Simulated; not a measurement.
**GaN: density, localisation and related maps**

```
CELL_PARAMETERS angstrom
2.08743 -2.08743 0.00000
2.08743 2.08743 0.00000
0.00000 0.00000 4.26014
ATOMIC_POSITIONS crystal
Ga 0.00000 0.00000 0.00000
Ga 0.50000 0.50000 0.50000
N 0.50000 0.50000 0.00000
N 0.00000 0.00000 0.50000
```

Space group I4/mmm; started from the rocksalt prototype, which need not be the ambient phase; changed on purpose from its base cell (epitaxial xy strain -1.0%); computed pressure about 3 GPa in this cell.

Method: DFT, r2SCAN, plane waves, PAW.

Core electrons are frozen (PAW), and the valence fields are smoothed inside the atomic spheres.

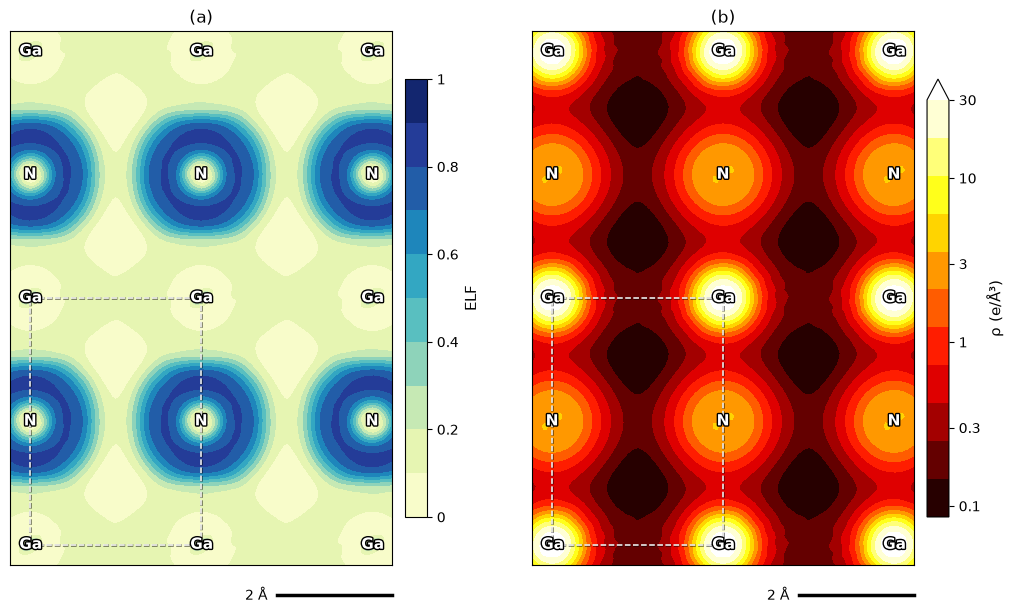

Figure 1. (a) ELF; (b) valence electron density on the (100) plane of the conventional cell.

> What do the fields say about this system?

The plane passes through Ga and N nuclei. Ga–N (2.13 Å): ρ is about 0.5 e/Å³ halfway; the ELF peaks at about 0.85 in the valence shell of N, 0.7 Å from its nucleus, and is about 0.35 at the midpoint. Between the atoms the lowest density in this plane is 0.09 e/Å³.

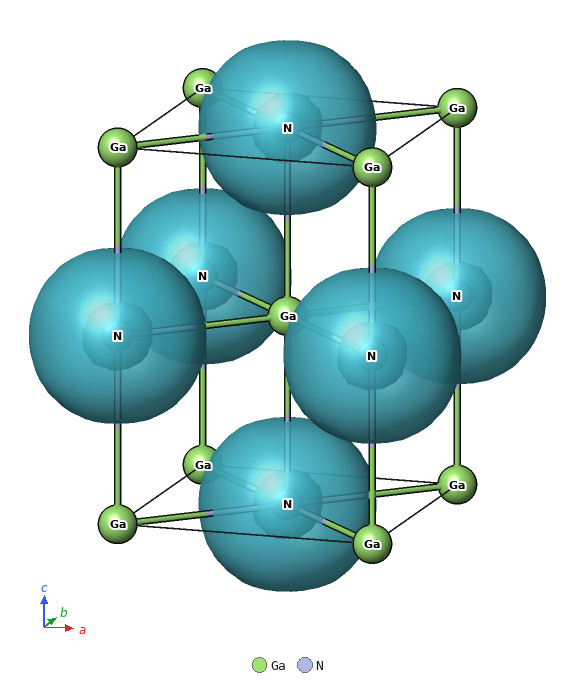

Figure 2. Isosurface of the ELF at 0.6 (cyan), seen slightly off an axis. Core shells and regions of very low density are left out. Sticks mark near contacts.

> What do the ELF domains correspond to?

The ELF exceeds this value in two regions wrapped around N (the valence shell of each), counted in one cell of 4 atoms. Any copies at cell faces, edges or corners count once.


Ga–N (2.09 Å): the ELF peaks at about 0.85 in the valence shell of N, 0.7 Å from its nucleus, and is about 0.40 at the midpoint.

> Metal or insulator at this level of theory?

It is gapped, with a Kohn–Sham gap of 1.1 eV at the computed k-points, an upper bound to the gap of this method.

The r2SCAN single point behind this (2 atoms in its input) took 1.9 s (wall time) on 2 threads of AMD EPYC 7R13 (Zen 3), with a peak memory of 0.59 GiB. Command: `dft run input.yaml --threads 2 --pin off --max-ram 20275MiB --backend cpu --events-out ev --progress --plain --runs-dir out`. The host was shared, and the program was a development build.
